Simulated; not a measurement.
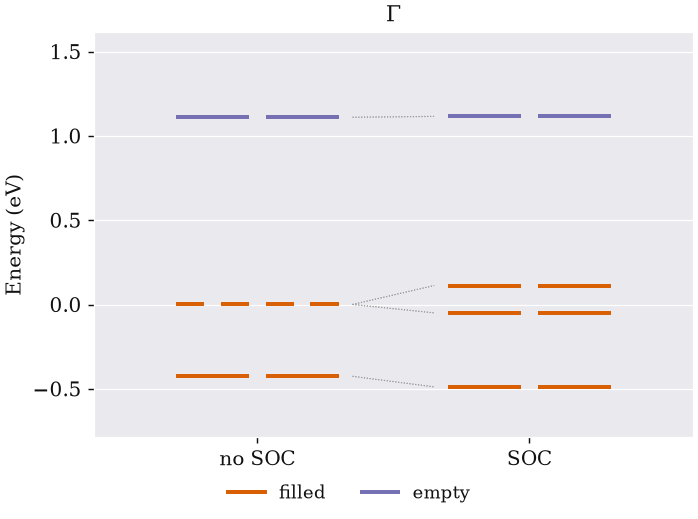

Levels at Γ, each bar one state with spin counted. Zero is the valence top without spin-orbit coupling, and the two sets are aligned on the mean of the six top valence states at Γ.

System: GaAs (zincblende type before straining), space group R3m (No. 160), 2 atoms in the primitive cell, relaxed with r2SCAN, then under −3 % epitaxial 111 strain; a = 3.886 Å, c = 9.948 Å (hexagonal axes). Run without spin-orbit coupling: r2SCAN, built-in PAW set, 8×8×8 k mesh, 500 eV cutoff, fixed occupations. Run with it: r2SCAN, built-in PAW set, 8×8×8 k mesh, 500 eV cutoff, Fermi-Dirac smearing of 0.02 eV. Neither carries moments.

Q: How does spin-orbit coupling change the valence top at Γ?

A: Without it a twofold level lies 0.426 eV above a single one. The coupling mixes them into three pairs, the lower two 0.162 and 0.601 eV under the top one.

Q: What happens to the direct gaps?

A: The vertical gap goes from 1.11 to 1.00 eV at Γ.

Q: And the smallest gap over all k points computed?

A: It narrows from 1.11 eV (valence top at Γ, conduction bottom at Γ) to 1.00 eV.

The PAW data sets were made with another functional. LDA, GGA and most meta-GGA functionals understate gaps.

Of two timed runs behind this (inputs of 2 atoms), the shorter needed 4.6 s of wall time and the longer 24 s, on 2 threads of AMD EPYC 7R13 (Zen 3), plus one NVIDIA H100 GPU for one of the runs. Among them: r2SCAN single point, 4.6 s on 2 threads. The hosts were shared, and the program was a development build.
